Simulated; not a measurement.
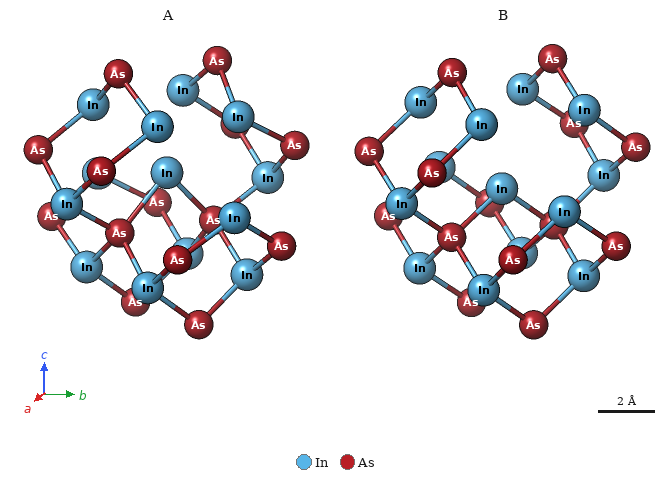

Two geometries of a defect cell of composition In₃₂As₃₀ (cell charge +1), drawn at one scale. One is the start of a relaxation, the other its converged end. Style: ball-and-stick. Shown: the atoms within 5.8 Å of the atom that moves most (axes of the cell of the calculation (origin shifted)), slightly off an axis.

Method: DFT, PBEsol, PAW, plane waves. Settings: plane-wave cutoff 420 eV; k-point mesh 1 × 1 × 1; mesh shifted by (0.25, 0.25, 0.25); collinear spin; atoms relaxed in a fixed cell; force threshold 0.03 eV/Å; at most 80 steps.

Question: Which geometry has the lower energy?

Answer: Structure A is the relaxed one. The largest move is that of an In atom, 0.59 Å along +c. Largest moves by element: In 0.59 Å, As 0.29 Å. The cell stays as it was. Some distances before and after: As–In 2.627 → 2.813 Å, As–In 2.605 → 2.736 Å, As–In 2.719 → 2.818 Å, As–In 2.580 → 2.656 Å. Bond angles that change, for instance: As–In–As 108.0° → 89.6°, In–As–In 108.1° → 119.0°, In–As–In 108.8° → 117.1°. The energy falls by 0.947 eV per cell of the calculation in 11 geometry steps. Largest force component: 0.83 eV/Å at the start, 0.015 eV/Å at the end.

Limits of the set-up: the cell is charged, on a uniform background, and energies carry no finite-size correction.

The PBEsol relaxation behind this (62 atoms in its input) took 38 s on one NVIDIA GB300 GPU, with 8 threads of Arm Neoverse V2. The command was `dft run in.yaml --threads 8 --pin off --max-ram 118750MiB --runs-dir r --events-out ev --progress --plain --backend cuda --devices 0,`. The host was shared with other jobs. The program was a development build.
